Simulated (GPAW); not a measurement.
# B (Pm-3m) in GPAW: convergence with density grid spacing (A)

Aim: find how far density grid spacing (A) must go before the results for B settle, at PBE. This setting moves, with any that are tied to it; all else stays.

Program: GPAW 26.7.0. These are calculated values, not measurements. Logs are shortened: lines on timing, memory, paths and dates and some standing lists are left out, and cuts for length are marked. The log counts tension as positive stress, the text compression.

## (1) Starting point

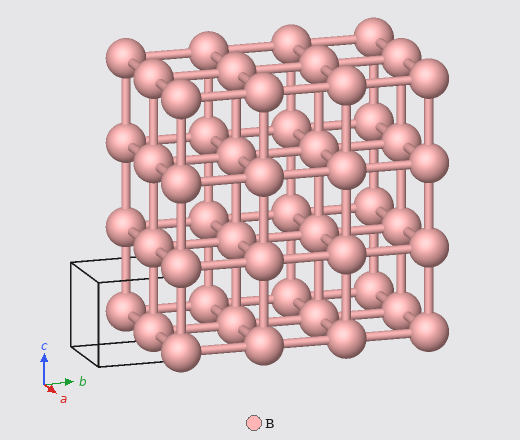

The structure, seen slightly off an axis (boron pink).

The cell was built by a generator and needn't be a form met in nature.

## (2) With density grid spacing (A) 0.24

Contents of run.py:

```python
from ase.dft.bandgap import bandgap
from ase.io import read, write
from ase.units import GPa
from gpaw import GPAW, PW

atoms = read('B.xyz')

calc = GPAW(mode=PW(800),
            h=0.24,
            xc='PBE',
            kpts={'size': (14, 14, 14), 'gamma': True},
            occupations={'name': 'fermi-dirac', 'width': 0.05},
            nbands=7,
            convergence={'density': 1e-05, 'energy': 1e-05},
            maxiter=100,
            txt='gpaw.txt')
atoms.calc = calc
energy = atoms.get_potential_energy()
forces = atoms.get_forces()
stress = atoms.get_stress()
calc.write('gs.gpw')
write('result.traj', atoms)
print(f'Energy: {energy:.6f} eV')
print('Forces (eV/A):')
print(forces.round(4))
print('Stress (GPa):', (stress / GPa).round(3))
print('Fermi level:', round(calc.get_fermi_level(), 4), 'eV')
print(f'Gap: {bandgap(calc)[0]:.4f} eV, direct: {bandgap(calc, direct=True)[0]:.4f} eV')
```

Contents of B.xyz:

```xyz
1
Lattice="1.8852400000 0.0000000000 0.0000000000 0.0000000000 1.8852400000 0.0000000000 0.0000000000 0.0000000000 1.8852400000" Properties=species:S:1:pos:R:3 pbc="T T T"
B      0.9426200000      0.9426200000      0.9426200000
```

Potentials or basis: GPAW PAW data sets (gpaw-data 1.2.1), pw.

Started as:

```
$ OMP_NUM_THREADS=1 python run.py
```

Run time: 1.3 s. Hardware: 1 thread of Arm Neoverse V2, shared host; peak memory 0.11 GiB.

The program refused the input.

## (3) With density grid spacing (A) 0.2

run.py, as its differences from that of step 2:

```diff
@@ -8,3 +8,3 @@
 calc = GPAW(mode=PW(800),
-            h=0.24,
+            h=0.2,
             xc='PBE',
```

B.xyz is that of step 2.

Potentials or basis: GPAW PAW data sets (gpaw-data 1.2.1), pw.

Started as:

```
$ OMP_NUM_THREADS=1 python run.py
```

It took 4.5 s on 1 thread of Arm Neoverse V2, shared host; peak memory 0.12 GiB.

What came out:

* Free energy: -5.6024 eV
* Pressure: 0.0 GPa
* Band gap on the k mesh: none (metal or under the smearing width)

## (4) With density grid spacing (A) 0.17

run.py, as its differences from that of step 3:

```diff
@@ -8,3 +8,3 @@
 calc = GPAW(mode=PW(800),
-            h=0.2,
+            h=0.17,
             xc='PBE',
```

B.xyz is that of step 3.

Started as:

```
$ OMP_NUM_THREADS=1 python run.py
```

It took 4.8 s on 1 thread of Arm Neoverse V2, shared host; peak memory 0.12 GiB.

Results:

```
Free energy            : -5.6025 eV
Pressure               : -0.1 GPa
Band gap on the k mesh : none (metal or under the smearing width)
```

## (5) With density grid spacing (A) 0.15

run.py, as its differences from that of step 4:

```diff
@@ -8,3 +8,3 @@
 calc = GPAW(mode=PW(800),
-            h=0.17,
+            h=0.15,
             xc='PBE',
```

B.xyz is that of step 4.

Started as:

```
$ OMP_NUM_THREADS=1 python run.py
```

Run time: 5.5 s. Hardware: 1 thread of Arm Neoverse V2, shared host; peak memory 0.13 GiB.

It converged, with:

```
Free energy            : -5.6025 eV
Pressure               : -0.1 GPa
Band gap on the k mesh : none (metal or under the smearing width)
```

## (6) With density grid spacing (A) 0.13

run.py, as its differences from that of step 5:

```diff
@@ -8,3 +8,3 @@
 calc = GPAW(mode=PW(800),
-            h=0.15,
+            h=0.13,
             xc='PBE',
```

B.xyz is that of step 5.

Potentials or basis: GPAW PAW data sets (gpaw-data 1.2.1), pw.

Started as:

```
$ OMP_NUM_THREADS=1 python run.py
```

Wall time 5.8 s (1 thread of Arm Neoverse V2, shared host); peak memory 0.13 GiB.

The run converged. Its results:

```
Free energy            : -5.6025 eV
Pressure               : -0.1 GPa
Band gap on the k mesh : none (metal or under the smearing width)
```

## (7) With density grid spacing (A) 0.11

run.py, as its differences from that of step 6:

```diff
@@ -8,3 +8,3 @@
 calc = GPAW(mode=PW(800),
-            h=0.13,
+            h=0.11,
             xc='PBE',
```

B.xyz is that of step 6.

Started as:

```
$ OMP_NUM_THREADS=1 python run.py
```

It took 9.2 s on 1 thread of Arm Neoverse V2, shared host; peak memory 0.13 GiB.

The run converged. Its results:

```yaml
Free_energy: -5.6025 eV
Pressure: -0.1 GPa
Band_gap_on_the_k_mesh: none (metal or under the smearing width)
```

## (8) With density grid spacing (A) 0.09

run.py, as its differences from that of step 7:

```diff
@@ -8,3 +8,3 @@
 calc = GPAW(mode=PW(800),
-            h=0.11,
+            h=0.09,
             xc='PBE',
```

B.xyz is that of step 7.

Potentials or basis: GPAW PAW data sets (gpaw-data 1.2.1), pw.

Started as:

```
$ OMP_NUM_THREADS=1 python run.py
```

gpaw.txt:

```text
__  _  _
 | _ |_)|_||  |
 |__||  | ||/\| - 26.7.0

Input parameters:
  mode=PW(ecut=800.0),
  convergence={'density': 1e-05, 'energy': 1e-05},
  h=0.09,
  kpts=MonkhorstPack(size=(14, 14, 14), gamma=True),
  maxiter=100,
  nbands=7,
  occupations=Occupations(name='fermi-dirac', width=0.05),
  xc=XC(name='PBE')

Diagonalizing LCAO Hamiltonian
Converting LCAO to pw mode
  .----.
 *|    |
 |.-B--.
 *----*

Atoms  # Å, Bohr magnetons
|   | symbol |        x |        y |        z |    initial magnetic moments |
|---|--------|----------|----------|----------|-----------------------------|
| 0 |      B | 0.942620 | 0.942620 | 0.942620 | ( 0.0000,  0.0000,  0.0000) |

Unit cell  # Å
| periodic |        x |        y |        z |  lengths |    angles |
|----------|----------|----------|----------|----------|-----------|
|      yes | 1.885240 | 0.000000 | 0.000000 | 1.885240 | 90.000000 |
|      yes | 0.000000 | 1.885240 | 0.000000 | 1.885240 | 90.000000 |
|      yes | 0.000000 | 0.000000 | 1.885240 | 1.885240 | 90.000000 |

Number of symmetries: 48
Symmetry operations  # r_c * U_cc + t_c -> r_c
|    | kind |            matrix            |
|----|------|------------------------------|
|  0 |  E   |  1, 0, 0,  0, 1, 0,  0, 0, 1 |
|  1 |  σ   |  1, 0, 0,  0, 1, 0,  0, 0,-1 |
|  2 |  σ   |  1, 0, 0,  0, 0, 1,  0, 1, 0 |
|  3 |  C4  |  1, 0, 0,  0, 0, 1,  0,-1, 0 |
|  4 |  C4  |  1, 0, 0,  0, 0,-1,  0, 1, 0 |
|  5 |  σ   |  1, 0, 0,  0, 0,-1,  0,-1, 0 |
|  6 |  σ   |  1, 0, 0,  0,-1, 0,  0, 0, 1 |
|  7 |  C2  |  1, 0, 0,  0,-1, 0,  0, 0,-1 |
|  8 |  σ   |  0, 1, 0,  1, 0, 0,  0, 0, 1 |
|  9 |  C2  |  0, 1, 0,  1, 0, 0,  0, 0,-1 |
| 10 |  C3  |  0, 1, 0,  0, 0, 1,  1, 0, 0 |
| 11 |  S6  |  0, 1, 0,  0, 0, 1, -1, 0, 0 |
| 12 |  S6  |  0, 1, 0,  0, 0,-1,  1, 0, 0 |
| 13 |  C3  |  0, 1, 0,  0, 0,-1, -1, 0, 0 |
| 14 |  C4  |  0, 1, 0, -1, 0, 0,  0, 0, 1 |
| 15 |  S4  |  0, 1, 0, -1, 0, 0,  0, 0,-1 |
| 16 |  C3  |  0, 0, 1,  1, 0, 0,  0, 1, 0 |
| 17 |  S6  |  0, 0, 1,  1, 0, 0,  0,-1, 0 |
| 18 |  σ   |  0, 0, 1,  0, 1, 0,  1, 0, 0 |
| 19 |  C4  |  0, 0, 1,  0, 1, 0, -1, 0, 0 |
| 20 |  C2  |  0, 0, 1,  0,-1, 0,  1, 0, 0 |
| 21 |  S4  |  0, 0, 1,  0,-1, 0, -1, 0, 0 |
| 22 |  S6  |  0, 0, 1, -1, 0, 0,  0, 1, 0 |
| 23 |  C3  |  0, 0, 1, -1, 0, 0,  0,-1, 0 |
| 24 |  S6  |  0, 0,-1,  1, 0, 0,  0, 1, 0 |
| 25 |  C3  |  0, 0,-1,  1, 0, 0,  0,-1, 0 |
| 26 |  C4  |  0, 0,-1,  0, 1, 0,  1, 0, 0 |
| 27 |  σ   |  0, 0,-1,  0, 1, 0, -1, 0, 0 |
| 28 |  S4  |  0, 0,-1,  0,-1, 0,  1, 0, 0 |
| 29 |  C2  |  0, 0,-1,  0,-1, 0, -1, 0, 0 |
| 30 |  C3  |  0, 0,-1, -1, 0, 0,  0, 1, 0 |
| 31 |  S6  |  0, 0,-1, -1, 0, 0,  0,-1, 0 |
| 32 |  C4  |  0,-1, 0,  1, 0, 0,  0, 0, 1 |
| 33 |  S4  |  0,-1, 0,  1, 0, 0,  0, 0,-1 |
| 34 |  S6  |  0,-1, 0,  0, 0, 1,  1, 0, 0 |
| 35 |  C3  |  0,-1, 0,  0, 0, 1, -1, 0, 0 |
| 36 |  C3  |  0,-1, 0,  0, 0,-1,  1, 0, 0 |
| 37 |  S6  |  0,-1, 0,  0, 0,-1, -1, 0, 0 |
| 38 |  σ   |  0,-1, 0, -1, 0, 0,  0, 0, 1 |
| 39 |  C2  |  0,-1, 0, -1, 0, 0,  0, 0,-1 |
| 40 |  σ   | -1, 0, 0,  0, 1, 0,  0, 0, 1 |
| 41 |  C2  | -1, 0, 0,  0, 1, 0,  0, 0,-1 |
| 42 |  C2  | -1, 0, 0,  0, 0, 1,  0, 1, 0 |
| 43 |  S4  | -1, 0, 0,  0, 0, 1,  0,-1, 0 |
| 44 |  S4  | -1, 0, 0,  0, 0,-1,  0, 1, 0 |
| 45 |  C2  | -1, 0, 0,  0, 0,-1,  0,-1, 0 |
| 46 |  C2  | -1, 0, 0,  0,-1, 0,  0, 0, 1 |
| 47 |  i   | -1, 0, 0,  0,-1, 0,  0, 0,-1 |

BZ-sampling:
  Number of BZ points: 2744
  Number of IBZ points: 120

  Monkhorst-Pack size: [14, 14, 14]
  Monkhorst-Pack shift: [0.03571428571428571, 0.03571428571428571, 0.03571428571428571]

K-points  # in reciprocal-cell coordinates
|     |                                coordinates |     weight |
|-----|--------------------------------------------|------------|
|   0 | (  0.00000000,   0.00000000,   0.00000000) | 0.00036443 |
|   1 | (  0.07142857,   0.00000000,   0.00000000) | 0.00218659 |
|   2 | (  0.07142857,   0.07142857,   0.00000000) | 0.00437318 |
|   3 | (  0.07142857,   0.07142857,   0.07142857) | 0.00291545 |
|   4 | (  0.14285714,   0.00000000,   0.00000000) | 0.00218659 |
|   5 | (  0.14285714,   0.07142857,   0.00000000) | 0.00874636 |
|   6 | (  0.14285714,   0.07142857,   0.07142857) | 0.00874636 |
|   7 | (  0.14285714,   0.14285714,   0.00000000) | 0.00437318 |
|   8 | (  0.14285714,   0.14285714,   0.07142857) | 0.00874636 |
|   9 | (  0.14285714,   0.14285714,   0.14285714) | 0.00291545 |
| ... |                                            |            |
| 119 | (  0.50000000,   0.50000000,   0.50000000) | 0.00036443 |

Plane wave coefficients: 360
Cutoff: 800.0 eV

Spin-components: 1 (collinear spins)
Bands:           7
Projectors:      5
Spin-degeneracy: 2
Datatype:        complex128

Parallelization:
  kpt:    1
  domain: 1
  band:   1

Density:
  Valence electrons: 3.0
  Components: 1
  Grid points: [21 21 21]
  Charge: 0.0  # |e|

Potential:
  Grid points: [21 21 21]

species:
  B:
    name:    Boron
    Z:       5.0
    valence: 3
    core:    2
    charge:  0.0  # [|e|]
    compensation charges:
      type: gauss
      rc: 0.20  # [Å]
      lmax: 2
    cutoffs:
      filter: 1.14  # [Å]
      core: 1.38  # [Å]
    projectors
    | kind |    occ | energy [eV] | rcut [Å] |
    |------|--------|-------------|----------|
    |   2s |  2.000 |      -9.443 |    0.635 |
    |   2p |  1.000 |      -3.606 |    0.635 |
    |    s |        |      17.768 |    0.635 |
    |    p |        |      23.605 |    0.635 |
    |    d |        |       0.000 |    0.635 |

    Using partial waves for B as LCAO basis

Reference energy: -669.489567  # eV

eigensolver:
  PPCG
  Converge bands: occupied
  niter=2

density mixing:
  MSR1-Mixer
  Pratt-step length: 0.05
  Maximum mixing coefficient: 0.75
  Old densities: 10
  SVD Regularization: 0.005
  Good broyden scale: 1.0
  Trust region scale: 1.0
  Backstep threshold: 4.0
  History deletion threshold: 6.0
  Fourier metric: weight=20.0, sigma=0.015

occupation numbers:
  Fermi-Dirac:
    width: 0.0500  # eV

poisson solver:
  ecut: 6400.0  # eV

xc functional:
  name: PBE with 2 nearest neighbor stencil

convergence criteria:
- Maximum integral of absolute [dens]ity change: 1e-05 electrons / valence electron
- Maximum [total energy] change in last 3 cyles: 1e-05 eV / valence electron
- Maximum integral of absolute [eigenst]ate change: 4e-08 eV^2 / valence electron
maximum number of iterations: 100

SCF iterations
|iter     | |      energy | eigst |  dens |
|---------|-|-------------|-------|-------|
|iter:   1| |   -5.592830 | -0.04 |       |
|iter:   2| |   -5.594044 | -2.23 | -1.31 |
|iter:   3| |   -5.599625 | -2.48 | -1.34 |
|iter:   4| |   -5.600148 | -3.41 | -1.93 |
|iter:   5| |   -5.600150 | -6.16 | -3.09 |
|iter:   6| |   -5.600150c| -7.19 | -3.52 |
|iter:   7| |   -5.600150c| -8.14c| -5.02c|

Converged in 7 steps
Energy contributions relative to reference atoms: (reference = -669.489567)

Energy contributions:
  Kinetic:           4.484821
  Coulomb:          -3.066628
  Zero:              0.007573
  External:          0.000000
  Xc:               -7.023579
  Entropy:          -0.004675
  Spinorbit:         0.000000
  ----------------------------
  Free energy:      -5.602488
  Extrapolated:     -5.600150

dipole moment: (-0.000000, -0.000000, -0.000000)  # |e|*Ang

Fermi level: 9.618
Eigenvalues  # (at kpt = [0.000, 0.000, 0.000])
| band index |      eig [eV] | occ [0-2] |
|------------|---------------|-----------|
|          0 |        -6.121 |     2.000 |
|          1 |        23.272 |     0.000 |
|          2 |        23.272 |     0.000 |
|          3 |        23.272 |     0.000 |
|          4 |        33.676 |     0.000 |
|          5 |        33.676 |     0.000 |
|          6 |        42.768 |     0.000 |

No gap
No difference between direct/indirect transitions

Forces  # eV/Ang
|       x |        y |       z |
|---------|----------|---------|
| 0.00000 | -0.00000 | 0.00000 |  # B    0

Stress tensor  # eV/Ang^3
|        x |        y |        z |
|----------|----------|----------|
| 0.000329 | 0.000000 | 0.000000 |
| 0.000000 | 0.000329 | 0.000000 |
| 0.000000 | 0.000000 | 0.000329 |

# Writing to gs.gpw (mode='')
```

Run time: 13 s. Hardware: 1 thread of Arm Neoverse V2, shared host; peak memory 0.14 GiB.

Results:

```
Free energy            : -5.6025 eV
Pressure               : -0.1 GPa
Band gap on the k mesh : none (metal or under the smearing width)
```

## (9) Result

```tsv
density grid spacing (A)	energy less the tightest run, at zero smearing (meV/atom)	SCF cycles	CPU time (s)	peak memory (GiB)
0.24	refused	-	-	-
0.2	0.07	7	4.5	0.12
0.17	0.02	7	4.8	0.12
0.15	0.01	7	5.4	0.13
0.13	0.01	7	5.8	0.13
0.11	0.00	7	9.2	0.13
0.09	0.00	7	13	0.14
```

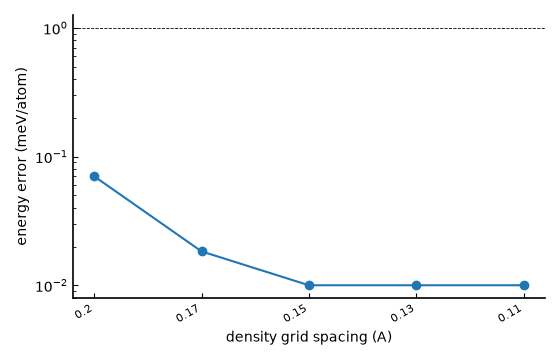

Size of the energy error against the tightest run, which is left out; errors under 0.01 meV/atom are drawn at 0.01, and the dashed line marks 1 meV/atom.

Against the tightest run, the energy stays within 1 meV/atom from 0.2 on. The tightest run that finished is the yardstick and may itself not be fully converged.
